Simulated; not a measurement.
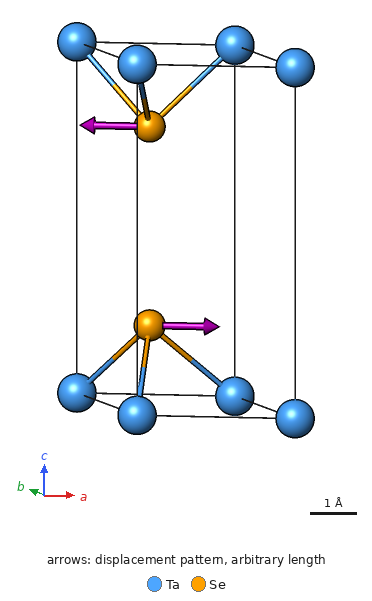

The lowest optical mode of crystalline TaSe$_{2}$ (a generated structure), space group P-6m2 (No. 187), at the zone centre. Displacements are drawn as purple arrows; their common scale and sign are arbitrary. The picture is a ball-and-stick view of the cell of the calculation, seen slightly off an axis.

The calculation used an electronic-structure code, DFT PBE, scalar-relativistic, plane waves, PAW. Set-up: plane-wave cutoff 420 eV; k-point mesh 18 × 18 × 6; occupations fermi dirac; smearing width 0.15 eV; no spin polarisation.

The frequencies depend somewhat on the k-mesh and the smearing.

Is the structure stable against all modes at this point?

Answer. Yes: this softest mode has a real frequency, and so have all others here. That speaks for this wave vector alone: the rest of the zone isn't judged here. This is the E″ mode (doubly degenerate; one member of the set is drawn) at 128 cm⁻¹, the lowest optical level, Raman-active by symmetry. The Ta atoms stay at rest; atoms of one kind move against one another, with no net shift of their sublattice.

Limits of the set-up: without a dispersion correction the spacing of layers or molecules that only dispersion holds together is unreliable.
